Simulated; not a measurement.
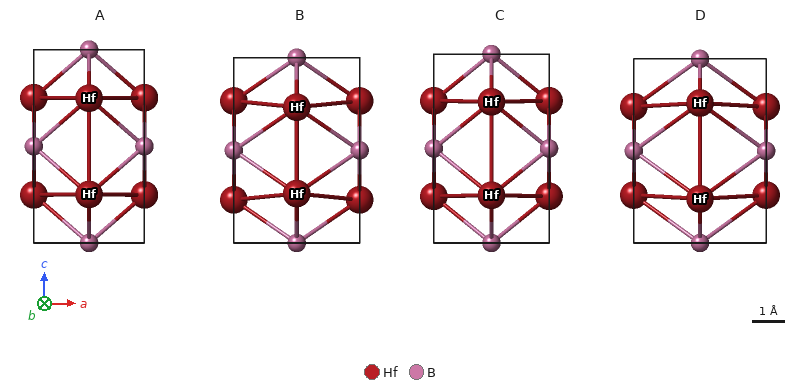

4 geometries from one relaxation of solid HfB (a generated structure, set up in Immm) (coarse preliminary run), in shuffled order. The picture is a ball-and-stick view of the conventional cell (2 times the calculation's cell), seen along the b axis. Lengths and directions refer to the drawn axes.

These are results of DFT PBE, scalar-relativistic, plane waves, PAW, not measurements. Settings: plane-wave cutoff 420 eV; k-point mesh 6 × 6 × 6; occupations gaussian; smearing width 0.1 eV; no spin polarisation; cell and atoms relaxed; force threshold 0.04 eV/Å; at most 70 steps.

Q: Order the frames from highest to lowest energy.

A: D, B, C, A. They are steps 0, 1, 3, 7, at +5.024 eV per cell of the calculation, +1.709 eV per cell of the calculation, +98.4 meV per cell of the calculation relative to the last. After 6 accepted moves (7 points after the start) the energy has fallen by 5.024 eV per cell of the calculation. The largest force component goes from 7.9 to 0.0065 eV/Å. Pressure: 19.67 GPa at the start and 0.08 GPa at the end. The SCF was repeated once at an unchanged geometry on a basis and grid sized afresh for the cell, which shifted the energy by 2.8 meV per cell of the calculation at most. The largest moves relative to the cell, 0.38 Å, are those of B atoms. By element the largest moves are B 0.38 Å, Hf 0.07 Å. Cell: a 4.218 → 3.524 Å (−16.4 %), b 5.094 → 5.458 Å (+7.1 %), c 5.868 → 6.163 Å (+5.0 %). Volume −6.0 %. Among the contacts that change: B–B 2.235 → 1.634 Å, B–Hf 2.005 → 2.460 Å, B–Hf 2.834 → 2.475 Å, Hf–Hf 2.813 → 3.096 Å. New near contacts form: B–B (2.24 → 1.63 Å). Bond angles that change, for instance: Hf–B–Hf 65.2° → 76.6°, Hf–B–Hf 89.1° → 78.0°, Hf–B–Hf 133.5° → 141.5°. The space group stays Immm (No. 71). The run took 40 s on 1 thread of Intel(R) Xeon(R) Platinum 8488C (Sapphire Rapids), with other jobs on the host, peak memory 0.43 GiB.
